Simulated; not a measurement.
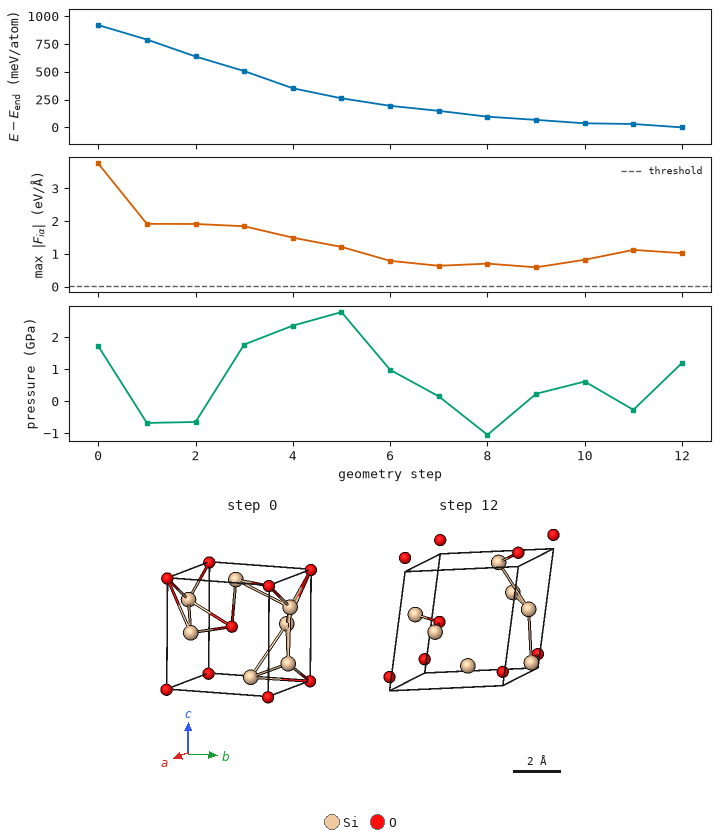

First and last geometry of a relaxation of crystalline Si3O (built on the A15_223 type) (coarse preliminary run), with the history of the run. The picture is a ball-and-stick view of the cell of the calculation, reduced to other axes, seen slightly off an axis. Lengths and directions refer to the drawn axes.

Case: A15 type (Pm-3n, No. 223); cell x1, atoms moved at random (sigma 0.15 Å) and cell strained at random (1.5 %), then relaxed without symmetry.

Theory: DFT PBE, scalar-relativistic, plane waves, PAW. (plane-wave cutoff 420 eV; k-point mesh 6 × 6 × 6; occupations gaussian; smearing width 0.1 eV; no spin polarisation; cell and atoms relaxed; force threshold 0.015 eV/Å; at most 120 steps)

What do the curves and the structures tell?

The run was cut off at its time limit before the relaxation converged, so the last structure is only a point on the way. After 12 geometry steps the energy has fallen by 920 meV per atom. The largest force component goes from 3.8 to 1 eV/Å. Pressure: 1.72 GPa at the start and 1.20 GPa at the end. The largest move relative to the cell is that of an O atom, 1.11 Å along [1 −1 0]. By element the largest moves are O 1.11 Å, Si 0.99 Å. The volume changes by +9.3 %, with a 4.719 → 4.316 Å (−8.6 %), b 4.742 → 5.387 Å (+13.6 %), c 4.877 → 5.286 Å (+8.4 %), α 90.6° → 77.0°, β 91.1° → 93.9°, γ 91.1° → 87.5°. Some distances before and after: Si–Si 2.846 → 4.324 Å, O–Si 2.563 → 4.004 Å, Si–Si 3.011 → 4.277 Å, Si–Si 2.132 → 3.364 Å. Near contacts open: Si–Si (2.13 → 3.36 Å). Bond angles that change, for instance: Si–Si–Si 164.0° → 111.2°, Si–Si–Si 121.8° → 158.1°, Si–Si–Si 116.3° → 151.6°. The space group stays P1 (No. 1).

The PBE cell relaxation behind this (8 atoms in its input) was stopped at its time limit after 7 min of wall time on one thread of Intel Xeon Platinum 8375C (Ice Lake), with a peak memory of 0.57 GiB. Command: `dft run input.yaml --threads 1 --pin off --max-ram 2560MiB --backend cpu --events-out ev --progress --plain --runs-dir out`. The host was shared with other jobs. The program was a development build.
